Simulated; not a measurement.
System: Os, space group Im-3m (No. 229).

Starting cell:
```yaml
crystal:
  lattice:
    - [-1.55201, 1.55201, 1.55201]
    - [1.55201, -1.55201, 1.55201]
    - [1.55201, 1.55201, -1.55201]
  atoms:
    - { symbol: Os, position: [0.00000, 0.00000, 0.00000] }
```

Calculation: plane-wave DFT, scalar-relativistic PAW made under PBE with cores redone for the functional, no dispersion; the given relaxed cell is scaled uniformly, energy at zero smearing counts from the unscaled cell, pressure at the given Fermi-Dirac smearing is positive in compression. Level: RPBE, no spin polarisation.

```json
{"setting": "wave cutoff", "value": "420 eV"}
{"setting": "smearing width", "value": "0.1 eV"}
{"setting": "k mesh", "value": "16×16×16"}
```

V(given) is 14.95 Å³/atom.

What does the calculation give for the energy change per atom and pressure against V/V(given)? The V/V(given) takes the values 0.88, 0.92, 0.96, 1.00, 1.04, 1.08, 1.12.

A third-order Birch–Murnaghan fit gives V0 = 14.94 Å³/atom, B0 = 338 GPa and B′ = 4.8. The energy change per atom is 286 meV at V/V(given) 0.88 and 186 meV at 1.12; the lowest computed point is at V/V(given) 1.00 (0 meV). The pressure falls from 58.47 GPa at V/V(given) 0.88 to −28.84 GPa at 1.12, and changes sign near 1.00.

```tsv
V/V(given)	energy change per atom (meV)	pressure (GPa)
0.88	286	58.47
0.92	116	34.36
0.96	26	15.24
1.00	0	0.08
1.04	25	-11.93
1.08	89	-21.40
1.12	186	-28.84
```

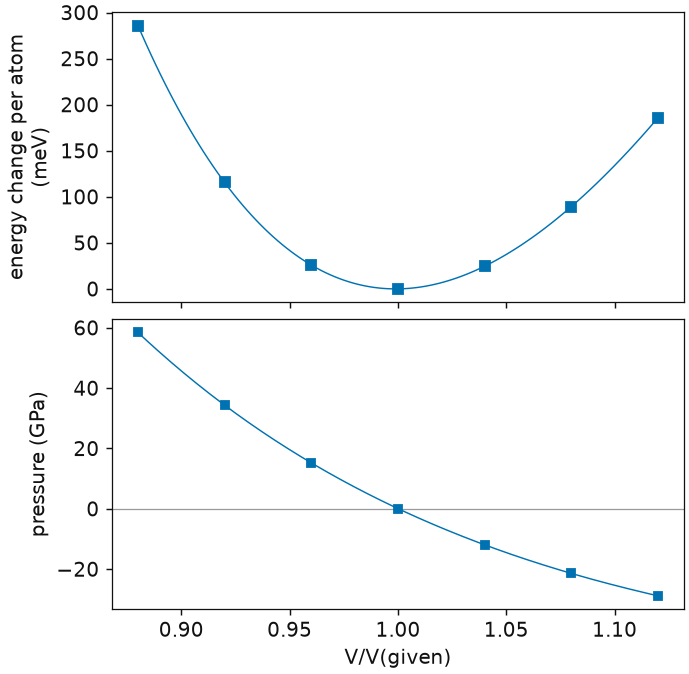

Run times: 7 timed runs behind this (RPBE equation of state) took 2.3 to 5 s of wall time each (median 3.5 s), on 2 threads (processor not recorded). The program was a development build.
